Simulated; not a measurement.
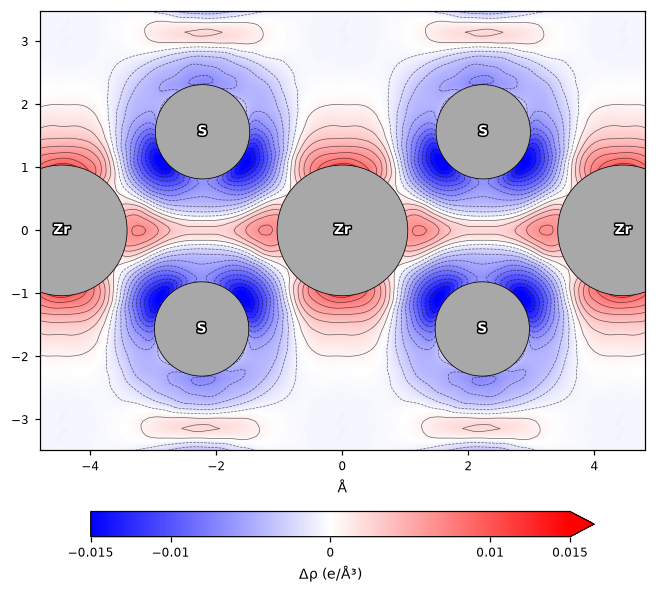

ZrS2. Difference of the valence pseudo-densities of two functionals at the same geometry, on the (101̄) plane of the calculation cell: one of PBE and r2SCAN less the other.

Both computed with an electronic-structure code (plane waves, PAW), on the same k-point mesh. Grey discs cover the atomic cores.

Q: Which was subtracted from which, and what does the map show?

A: It is PBE less r2SCAN. Against r2SCAN, PBE gives more density around Zr (+0.005 e/Å³ on average at 1.2 Å from the nucleus), less density around S (−0.008 e/Å³ on average at 0.9 Å from the nucleus) and a change of −0.004 e/Å³ at the midpoint of Zr–S.

Run times: of two timed runs behind this, the shorter took 4.2 s of wall time and the longer 9.3 s, on 4 threads of Intel Xeon at 2.5 GHz (Skylake/Cascade Lake). Shared hosts; development build.
